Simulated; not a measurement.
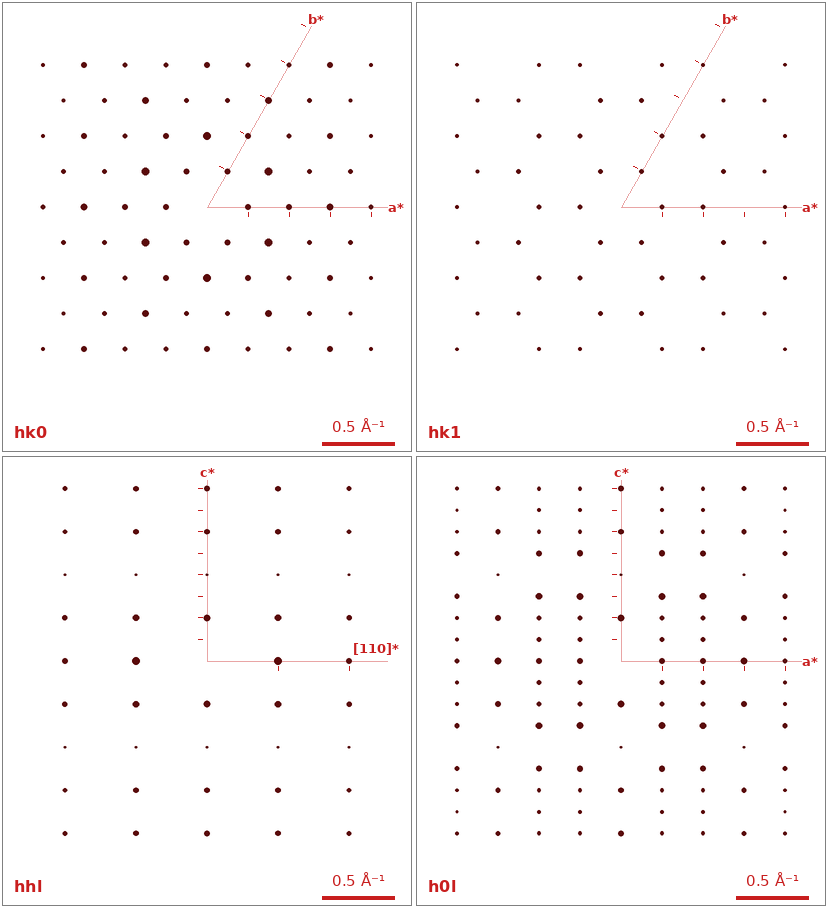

Four undistorted layers of reciprocal space, calculated for a single crystal (X-rays, kinematic |F|², B = 0.5 Å²). Tick marks count the reciprocal lattice steps of the conventional cell along each axis.

> What cell do the layers give?

a* = 0.285, b* = 0.285, c* = 0.150 Å⁻¹, γ* = 60°; the cell is hexagonal with a = 4.05 Å, c = 6.67 Å (hexagonal axes).

> List the systematic absences.

Reflections are present only under these conditions. hkl: no condition; hk0: no condition; h0l: no condition; hhl: l = 2n; 00l: l = 2n. The lattice is primitive (P). Further gaps, such as 0 3 1, 3 0 1, 3 0 3, come from atoms on special positions, not from the group's general conditions. A few very weak reflections are below the display threshold.

> Which space groups fit?

The intensities have Laue symmetry 6/mmm (the hk0 layer shows 6mm, hk1 shows 6mm). With these conditions the candidates are P6_3mc (No. 186), P-62c (No. 190), P6_3/mmc (No. 194). Diffraction geometry alone does not choose among them; the structure has P6_3mc. The compound is GaAs. Structure: the end point of a relaxation with DFT PBE, scalar-relativistic, plane waves, PAW; the starting structure was generated, so it need not be a known form of this composition.

Timing: the PBE cell relaxation behind this (4 atoms in its input) took 98 s on one thread of Intel Xeon Platinum 8488C (Sapphire Rapids), with a peak memory of 0.52 GiB. The command was `dft run input.yaml --threads 1 --pin off --max-ram 2560MiB --backend cpu --events-out ev --progress --plain --runs-dir out`. The host was shared with other jobs. The program was a development build.
